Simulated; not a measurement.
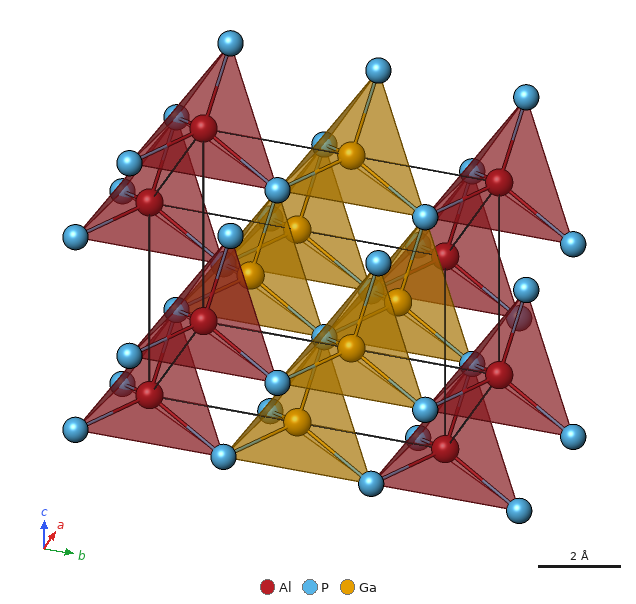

The image is a polyhedral drawing of a crystal, viewed from a general direction. The conventional unit cell is drawn as a box. Some neighbours outside the box are added.

AlGa3P4, space group Pmm2 (No. 25), a = 3.86 Å, b = 7.72 Å, c = 5.46 Å, α = 90.00°, β = 90.00°, γ = 90.00°.

Method used: difference of finished runs, DFT, PBE, plane waves, PAW. It ran with a kinetic-energy cutoff of 420 eV.

Does the calculation give a band gap?

Answer. A semiconductor at this level, with a gap of 1.61 eV.

The starting point was a structure type filled with these elements by a generator (whether the compound takes this form wasn't checked). Earlier steps of the study, as a rule a relaxation of our own, may have changed the cell and positions, so they can lie some per cent off the listed ones. The program was used for an electronic-structure calculation on it.
